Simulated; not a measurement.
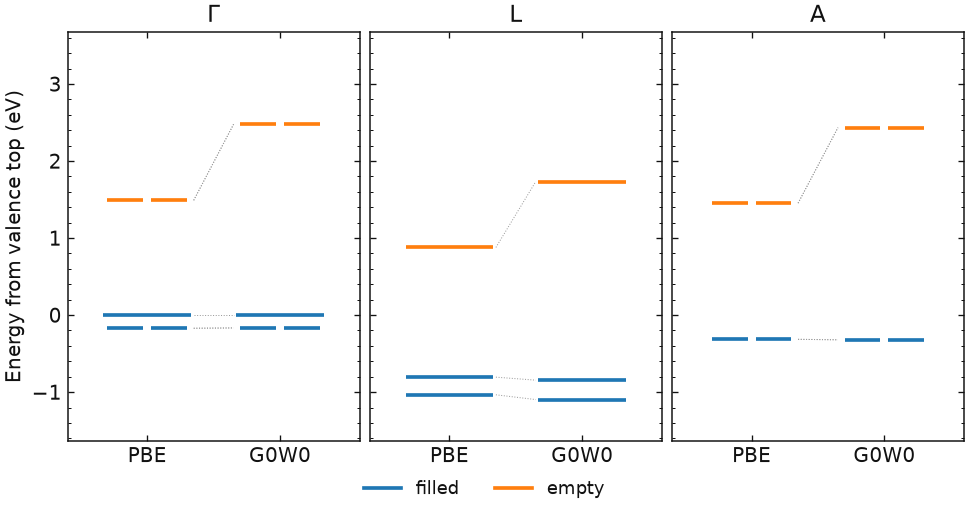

Levels at Γ, L and A in PBE and in G0W0, each set counted from its own valence top. Degenerate partners of corrected states are drawn at the same energy.

System: CdI2-type ZrS2, space group P-3m1, 3 atoms in the cell, relaxed with r2SCAN+rVV10; a = 3.674 Å, c = 5.857 Å (hexagonal axes). Starting point: PBE, built-in PAW set, no spin polarisation, no spin-orbit coupling, 6×6×2 k mesh, 420 eV cutoff, fixed occupations. Many-body step: G0W0 with empty bands 204, screening cutoff 120 eV and frequency treatment contour deformation.

> By how much does the gap open?

Over the k points that were corrected, the smallest gap goes from 0.88 eV in PBE (Γ to L) to 1.73 eV in G0W0 (Γ to L), a change of +0.85 eV (+97 %).

> What are the quasiparticle weights at the band edges?

The quasiparticle weight (renormalisation factor) lies between 0.69 and 0.74 for the top filled and first empty levels.

> Is the correction a rigid shift of the empty levels?

Counted from the valence top, the lowest empty level moves by +0.99 eV at Γ, +0.85 eV at L and +0.98 eV at A; over the 11 points that were corrected the shifts run from +0.83 to +0.99 eV: a spread of 0.16 eV on a mean of 0.91 eV, so one scissor shift describes this level only roughly.

```
k point  PBE direct gap (eV)  G0W0 direct gap (eV)
      Γ                 1.49                  2.48
      L                 1.68                  2.58
      A                 1.77                  2.75
```

The k mesh is coarse (spacing up to 0.54 Å⁻¹), so the values aren't converged. Bands, cutoffs and mesh are finite, so these values aren't at the basis limit.

Cost: the run behind this (3 atoms in its input) took 41 s of wall time on 4 threads of Arm Neoverse V1, with a peak memory of 0.62 GiB. Launch command: `dft run input.yaml --threads 4 --pin off --max-ram 7372MiB --backend cpu --events-out ev --progress --plain --runs-dir out`. The host was shared, and the program was a development build.
